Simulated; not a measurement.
The coordinates of a crystal:

```yaml
crystal:
  lattice:
    - [5.00700, 0.00000, 0.00000]
    - [-2.50350, 4.33619, 0.00000]
    - [0.00000, 0.00000, 11.39100]
  atoms:
    - { symbol: Ga, position: [0.44754, 0.00000, 0.33333] }
    - { symbol: Ga, position: [0.00000, 0.44754, 0.66667] }
    - { symbol: Ga, position: [0.55246, 0.55246, 0.00000] }
    - { symbol: As, position: [0.44599, 0.00000, 0.83333] }
    - { symbol: As, position: [0.00000, 0.44599, 0.16667] }
    - { symbol: As, position: [0.55401, 0.55401, 0.50000] }
    - { symbol: O, position: [0.39285, 0.32199, 0.38066] }
    - { symbol: O, position: [0.67801, 0.07087, 0.71399] }
    - { symbol: O, position: [0.92913, 0.60715, 0.04732] }
    - { symbol: O, position: [0.32199, 0.39285, 0.61934] }
    - { symbol: O, position: [0.07087, 0.67801, 0.28601] }
    - { symbol: O, position: [0.60715, 0.92913, 0.95268] }
    - { symbol: O, position: [0.39165, 0.29923, 0.86964] }
    - { symbol: O, position: [0.70077, 0.09242, 0.20297] }
    - { symbol: O, position: [0.90758, 0.60835, 0.53631] }
    - { symbol: O, position: [0.29923, 0.39165, 0.13036] }
    - { symbol: O, position: [0.09242, 0.70077, 0.79703] }
    - { symbol: O, position: [0.60835, 0.90758, 0.46369] }
```

### What would you see if this were drawn?

The material is GaAsO₄. Space group: P3_121 (No. 152). Lattice: primitive hexagonal. Content of the cell: 3 Ga, 3 As, 12 O (Z = 3). The polyhedra are AsO4 tetrahedra and GaO4 tetrahedra; they share corners. Each Ga atom is coordinated by four O in a tetrahedral arrangement at 1.85 Å. Each As atom has four O in a tetrahedral arrangement at 1.70 Å around it. The coordination shell of O holds one Ga and one As in a bent arrangement (1.85 Å to Ga, 1.70 Å to As). The bonds build a three-dimensional framework.

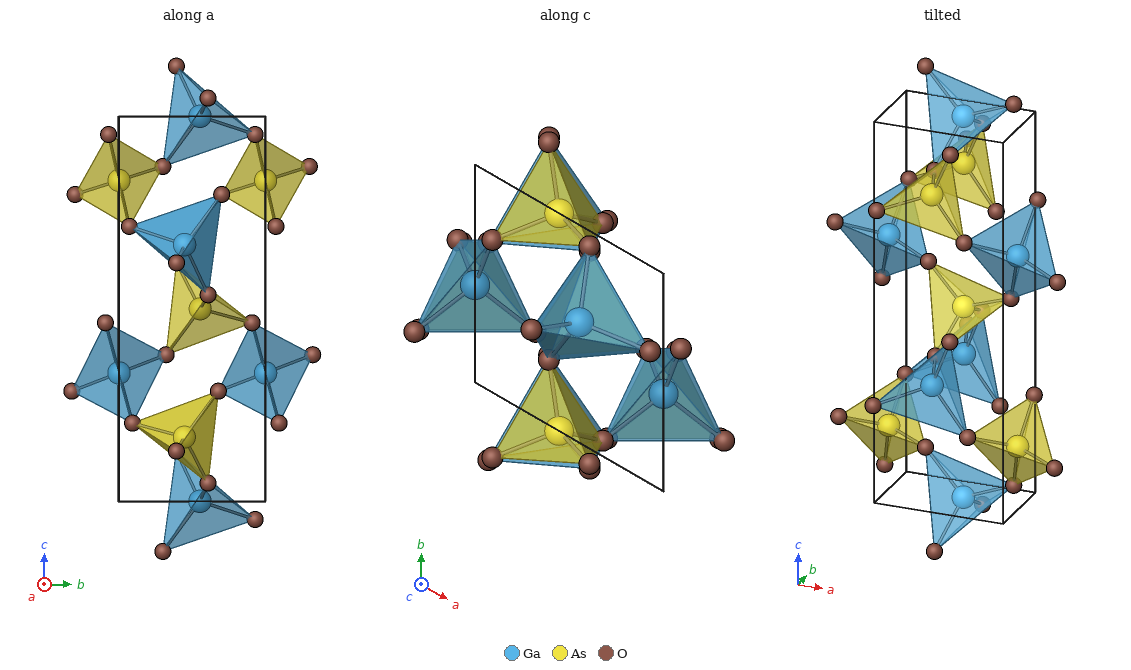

Drawn in the polyhedral manner and seen along the a axis, along the c axis and slightly off an axis. The edges of the conventional unit cell are marked. Some atoms of the next cells are drawn as well. Colours: gallium blue, arsenic yellow, oxygen brown.

The structure was taken from a structure as deposited in the Crystallography Open Database. Earlier steps of the study may have refined or changed the cell and positions. It was run through an electronic-structure code as a DFT input.

At this level of theory the cell isn't at rest (stretched, at -4 GPa), so its distances can differ from those at equilibrium, the more so the softer the solid.

Time and hardware: the run behind this (18 atoms in its input) took 66 s of wall time on one thread of Arm Neoverse V2. Command: `dft run input.yaml --threads 1 --pin off --max-ram 2560MiB --backend cpu --events-out ev --progress --plain --runs-dir out`. The host was shared with other jobs. The program was a development build.
